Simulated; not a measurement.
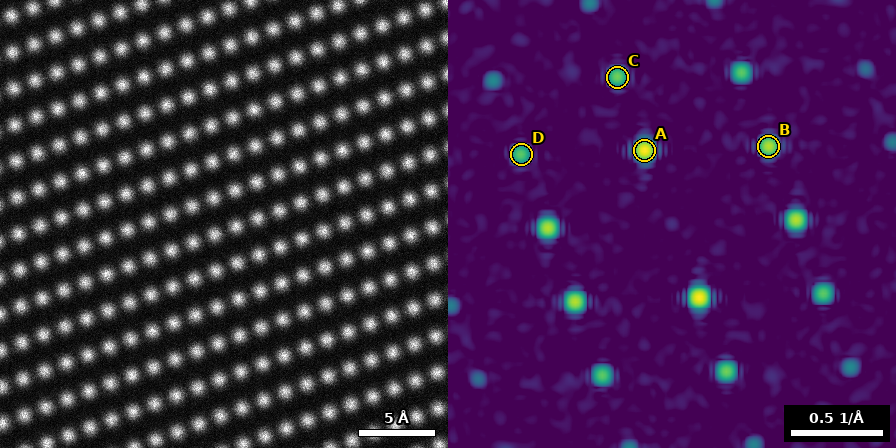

Dark-field STEM-like image of ThSb (Fm-3m, No. 225) along [221]. The image is simulated as a sum over atoms of Z^1.7, blurred by a 0.76 Å probe (no channelling). The probe carries 25 % of its weight in a tail 2.5 times as wide. Shot noise was added. Atomic positions: the input geometry of an electronic-structure calculation (not necessarily at equilibrium).

The right panel is the modulus of the image's Fourier transform on a logarithmic scale.

a = 6.525 Å, b = 6.525 Å, c = 6.525 Å, α = 90.00°, β = 90.00°, γ = 90.00°

**Index the marked spots and give their plane spacings (the zone axis points at the viewer; indices equivalent by symmetry, or all signs reversed, are as good).**

A: (-2 2 0), d = 2.31 Å; B: (0 2 -4), d = 1.46 Å; C: (-4 4 0), d = 1.15 Å; D: (-4 2 4), d = 1.09 Å. A and B enclose 72°, and every spot obeys the zone law hu + kv + lw = 0 for [221].

The PBE single point behind this (2 atoms in its input) took 0.94 s of wall time on 4 threads (processor not recorded). Command: `dft run input.yaml --threads 4 --pin off --max-ram 8192MiB --backend cpu --events-out ev --progress --plain --runs-dir out`. The program was a development build.
